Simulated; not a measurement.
System: FePt3, space group P-6m2, 4 atoms in the cell.

```
Fe Pt
1.0
     2.74917    0.00000    0.00000
    -1.37458    2.38085    0.00000
     0.00000    0.00000    9.14062
Fe Pt
1 3
Direct
  0.66667 0.33333 0.50000
  0.66667 0.33333 0.00000
  0.33333 0.66667 0.73108
  0.33333 0.66667 0.26892
```

Computed with an electronic-structure code: DFT LDA, scalar-relativistic, plane waves, PAW, spin-polarised, 18×18×6 k mesh, 420 eV cutoff, Gaussian smearing of 0.1 eV.

What will the band structure and density of states look like? The path is Γ–M–K–Γ–A–L–H–A|L–M|H–K.

A metal: 7 spin-up and 6 spin-down bands cross the Fermi level along this path. At L the nearest levels lie 0.23 eV below and 0.24 eV above the Fermi level. The density of states at the Fermi level isn't well fixed here: it changes fast, and within 0.3 eV it runs from 2.3 to 5.4 per eV and cell. By projected weight, the states within 0.3 eV of the Fermi level are Pt (75 %) and Fe (25 %).

The structure is an invented one, so it need not be a known or stable phase. The cell is at −15 GPa in this functional. Spin-orbit coupling is left out, which matters for Pt.

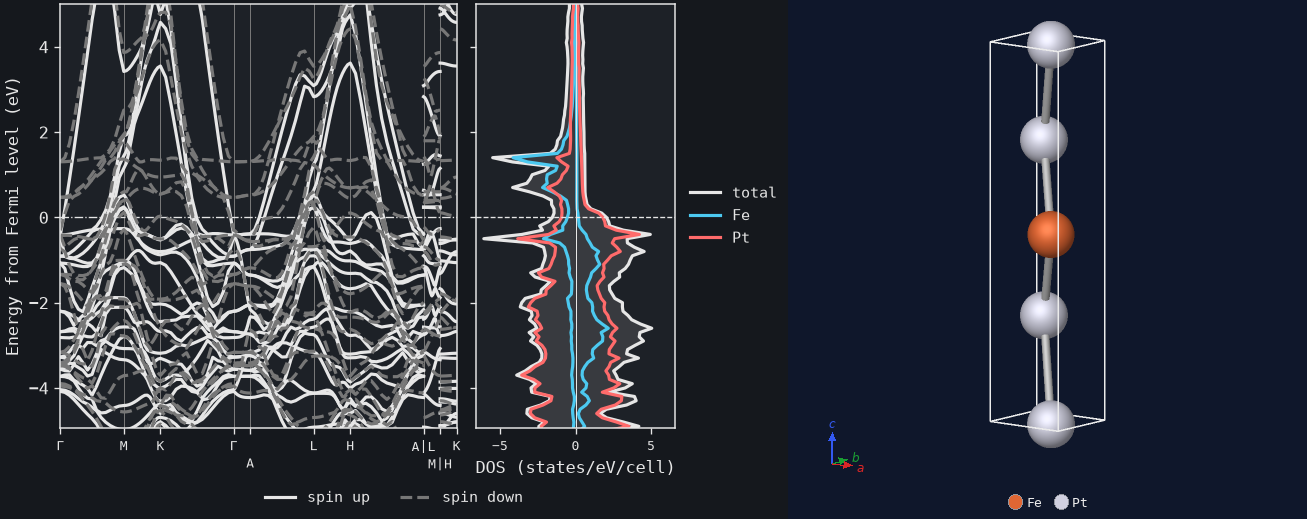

Band structure and density of states, beside the structure. Energies are counted from the Fermi level. The partial curves are projected on Löwdin-orthogonalised atomic shells. Spin-down states are drawn negative.

The LDA single point behind this (4 atoms in its input) needed 33 s (wall time) on 4 threads of Intel Xeon 6975P-C (Granite Rapids), with a peak memory of 0.88 GiB. The command was `dft run input.yaml --threads 4 --pin off --max-ram 8192MiB --backend cpu --events-out ev --progress --plain --runs-dir out`. The host was shared with other jobs. The program was a development build.
